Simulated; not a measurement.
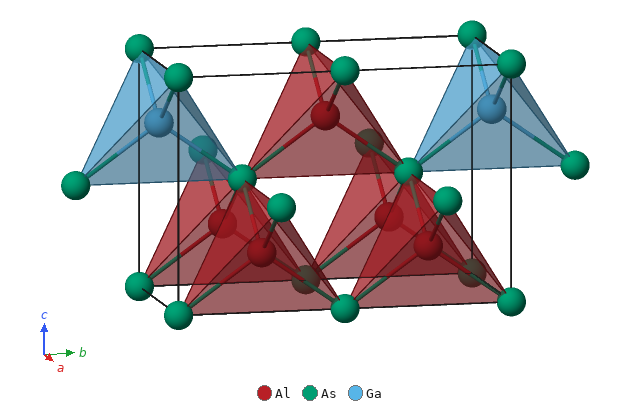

Crystal structure, polyhedral style, seen slightly off an axis. One conventional unit cell is framed, with atoms on its boundary repeated. A few atoms beyond the faces are included.

Al3GaAs4, space group Pmm2 (No. 25), a = 4.016 Å, b = 8.028 Å, c = 5.671 Å, α = 90.00°, β = 90.00°, γ = 90.00°. The initial geometry was a structure type filled with these elements by a generator (whether the compound takes this form wasn't checked). Earlier steps of the study may have refined or changed the cell and positions. A calculation with the program used it as input.

This one geometry was computed with an electronic-structure code (DFT, plane waves, PAW) at five levels of theory: r2SCAN, PBE with spin-orbit coupling, PBE0, PBE and HSE06. It was relaxed beforehand with r2SCAN.

**Which level gives the highest pressure at this volume, and what does that say about its equilibrium volume?**

Highest: PBE with spin-orbit coupling (2.1 GPa) and PBE (2.1 GPa), which points to the largest equilibrium volume. Lowest, with the smallest volume: r2SCAN (0.0 GPa), PBE0 (0.2 GPa) and HSE06 (0.4 GPa). Levels within 0.5 GPa of each other can't be told apart.

**How does the band gap change with the level of theory?**

PBE with spin-orbit coupling: a gap of 1.35 eV, indirect, though the smallest direct gap is only 8 meV larger; PBE: a gap of 1.45 eV, indirect, though the smallest direct gap is only 6 meV larger; r2SCAN: a gap of 1.80 eV, indirect, though the smallest direct gap is only 1 meV larger; HSE06: a gap of 2.08 eV, indirect, though the smallest direct gap is only 10 meV larger; PBE0: a gap of 2.72 eV, indirect.

**Collect the results in a table.**

| level | cutoff (eV) | k-mesh of the run's cell | gap (eV) | pressure (GPa) |
| --- | --- | --- | --- | --- |
| r2SCAN | 500 | 6×4×4 | 1.80 | 0.0 |
| PBE with spin-orbit coupling | 420 | 6×4×4 | 1.35 | 2.1 |
| PBE0 | 420 | 4×2×4 | 2.72 | 0.2 |
| PBE | 420 | 6×4×4 | 1.45 | 2.1 |
| HSE06 | 420 | 4×2×4 | 2.08 | 0.4 |

Gaps are taken on the k-mesh, the band path or extra points of each run.

Timing: 5 timed runs behind this (inputs of 8 atoms) needed 11 to 80 s of wall time each (median 29 s), on 2 threads of AMD EPYC 7R13 (Zen 3), plus one NVIDIA H100 GPU for 3 of the runs. Of these: r2SCAN single point, 26 s on 2 threads; PBE band structure, 29 s on 2 threads; PBE0 single point, 55 s on one NVIDIA H100 GPU, with 2 threads; HSE06 single point, 80 s on one NVIDIA H100 GPU, with 2 threads. Each time covers all that its run computed. The hosts were shared, so the times are rough. The program was a development build.
